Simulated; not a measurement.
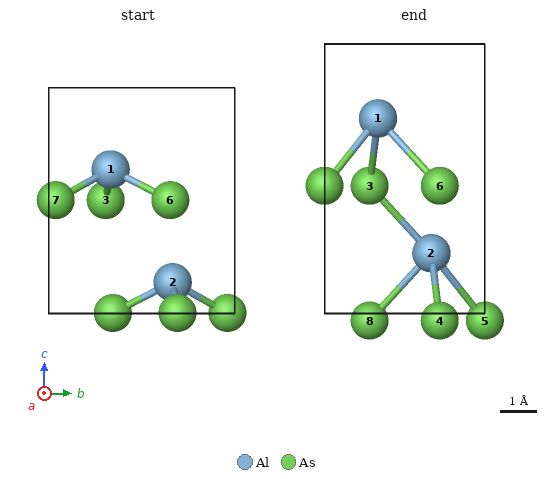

The structure of solid AlAs3 (a generated structure, set up in P6_3) (coarse preliminary run) before (left) and after (right) a relaxation, at one scale.

The picture is a ball-and-stick view of the cell of the calculation, seen along the a axis.

Level of theory: DFT PBE, scalar-relativistic, plane waves, PAW. Set-up: plane-wave cutoff 420 eV; k-point mesh 3 × 3 × 4; occupations gaussian; smearing width 0.1 eV; no spin polarisation; cell and atoms relaxed; force threshold 0.04 eV/Å; at most 70 steps.

### What changed between the two?

After 10 accepted moves (13 points after the start) the energy has fallen by 1472 meV per atom. Largest force component: 9.1 eV/Å at the start, 0.0068 eV/Å at the end. Pressure: 16.56 GPa at the start and 0.13 GPa at the end. The line search rejected the trial step at point 8 of the run, counted from 0. At 2 points the geometry stayed and the basis and grid were re-selected for the new cell (energy shift of 3.9 meV per atom at most each time). The largest moves relative to the cell, 0.64 Å, are those of Al1 and Al2. Al1 goes along +c. Largest moves by element: Al 0.64 Å, As 0.36 Å. The drawn cell changes as follows: a = b 5.987 → 5.156 Å (−13.9 %), c 6.287 → 7.510 Å (+19.5 %); the volume changes by −11.4 %. Near-neighbour distances that change, for instance: As3–As6 3.401 → 2.512 Å, Al1–As3 2.037 → 2.648 Å, As3–As6 (another image) 3.795 → 3.234 Å, Al1–As4 3.168 → 2.648 Å. Bond angles that change, for instance: As3–Al1–As6 103.6° → 75.3°. The space group (tolerance 0.01 Å) goes from P6_3 (No. 173) to P6_322 (No. 182).

The PBE cell relaxation behind this (8 atoms in its input) took 2.2 min of wall time on one thread of Arm Neoverse V1, with a peak memory of 0.47 GiB. Command: `dft run input.yaml --threads 1 --pin off --max-ram 2560MiB --backend cpu --events-out ev --progress --plain --runs-dir out`. The host was shared, and the program was a development build.
